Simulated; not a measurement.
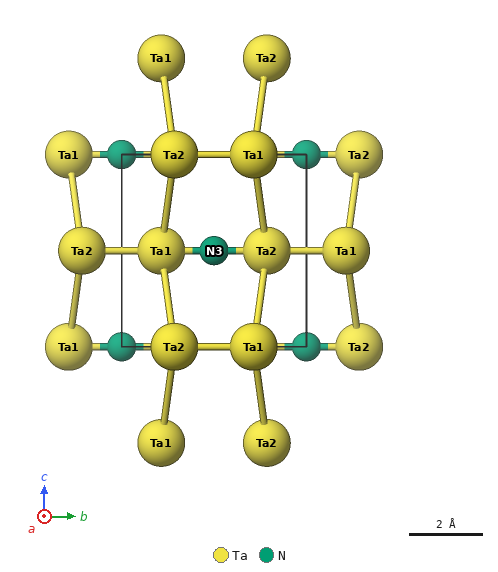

This is the input geometry for a relaxation of solid Ta2N (a generated structure, set up in Immm) (coarse preliminary run). A ball-and-stick model of the conventional cell (2 times the calculation's cell), seen along the a axis. Lengths and directions refer to the drawn axes.

All numbers below come from DFT PBE, scalar-relativistic, plane waves, PAW.

The input:
```yaml
crystal:
  lattice:
    - [-1.7000947, 2.55563329, 2.65892782]
    - [1.7000947, -2.55563329, 2.65892782]
    - [1.7000947, 2.55563329, -2.65892782]
  atoms:
    - { symbol: Ta, position: [0.71440326, 0.5, 0.21440326] }
    - { symbol: Ta, position: [0.28559674, 0.5, 0.78559674] }
    - { symbol: "N", position: [0.0, 0.5, 0.5] }
basis:
  ecutwfc: 420
kpoints:
  mp_grid: { grid: [6, 6, 6] }
hamiltonian:
  xc: pbe
scf:
  occupations: { method: gaussian, width: 0.1 }
  lower_state_search: "off"
output:
  forces: true
  stress: true
  eigenvalues: true
relax:
  adjacent_minimum: "off"
  f_tol: 0.04
  max_steps: 70
  cell: { stress_tol: 0.4 }
```

Launched with:
```bash
dft run input.yaml --threads 1 --pin off --max-ram 2560MiB --backend cpu --events-out ev --progress --plain --runs-dir out
```

**What does the optimiser find from here?**

The energy falls by 4344 meV per atom in 14 accepted moves (16 points after the start). The largest force component goes from 25 to 0.037 eV/Å. The pressure goes from 137.65 to −0.16 GPa. At 2 points the geometry stayed and the basis and grid were re-selected for the new cell (energy shift of 55.7 meV per atom at most each time). The largest moves relative to the cell, 0.14 Å, are those of Ta1 and Ta2. Ta2 goes along −b. N stays in place. The volume changes by +15.7 %, with a 3.400 → 2.802 Å (−17.6 %), b 5.111 → 7.044 Å (+37.8 %), c 5.318 → 5.418 Å (+1.9 %). Some distances before and after: Ta1–Ta2 2.192 → 3.291 Å, Ta1–Ta2 (another image) 2.920 → 3.753 Å, Ta1–Ta1 3.400 → 2.802 Å, Ta1–N3 1.460 → 1.876 Å. Bond angles that change, for instance: Ta2–Ta1–Ta2 113.6° → 124.7°, Ta2–Ta1–Ta2 166.8° → 171.4°, Ta2–Ta1–Ta2 96.6° → 94.3°. The space group stays Immm (No. 71).

History of the run:

```
step  E − E(0), meV/atom  largest force component, eV/Å  pressure, GPa  volume, Å³/atom                      note
   0                0.00                        24.5618         137.65           15.403                          
   1            -2160.04                         7.7029          75.05           16.120                          
   2            -3070.29                         4.0722          40.54           16.716                          
   3            -3617.03                         1.0141          17.86           16.897                          
   4            -3946.82                         0.4371           8.02           16.402                          
   5            -4127.36                         0.3545           7.02           16.054                          
   6            -4218.73                         0.0095           1.80           16.494                          
   7            -4263.18                         0.1898           0.26           16.487                          
   8            -4268.13                         0.1571          -1.03           16.782                          
   9            -4277.35                         0.0935          -0.36           17.122                          
  10            -4277.78                         0.1354           0.75           17.025                          
  11            -4278.14                         0.0086          -0.03           17.124                          
  12            -4333.81                         0.0044           2.60           17.124  same geometry, new basis
  13            -4340.99                         0.1723           0.75           17.371                          
  14            -4342.92                         0.0691           0.78           17.700                          
  15            -4343.29                         0.0383          -0.18           17.823                          
  16            -4344.44                         0.0375          -0.16           17.823  same geometry, new basis
```

The structure at the end:

```
Ta N
1.0
    -1.40112    3.52199    2.70875
     1.40112   -3.52199    2.70875
     1.40112    3.52199   -2.70875
Ta N
2 1
Direct
  0.73364 0.50000 0.23364
  0.26636 0.50000 0.76636
  0.00000 0.50000 0.50000
```

The end point in the same view:

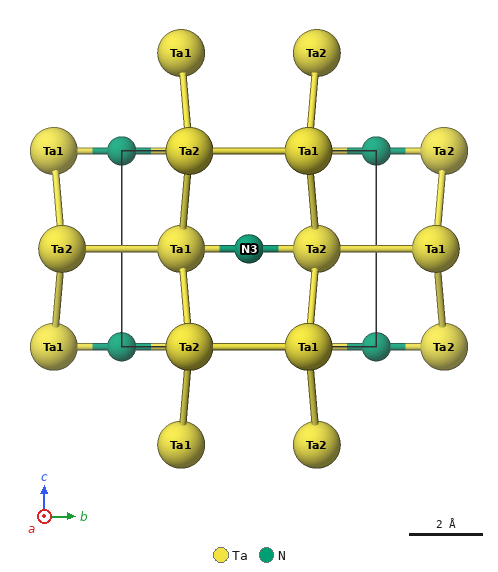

Cost: the PBE cell relaxation behind this (3 atoms in its input) took 48 s (wall time) on one thread of Intel Xeon Platinum 8259CL (Skylake/Cascade Lake), with a peak memory of 0.42 GiB. The host was shared, so the time is rough. The program was a development build.
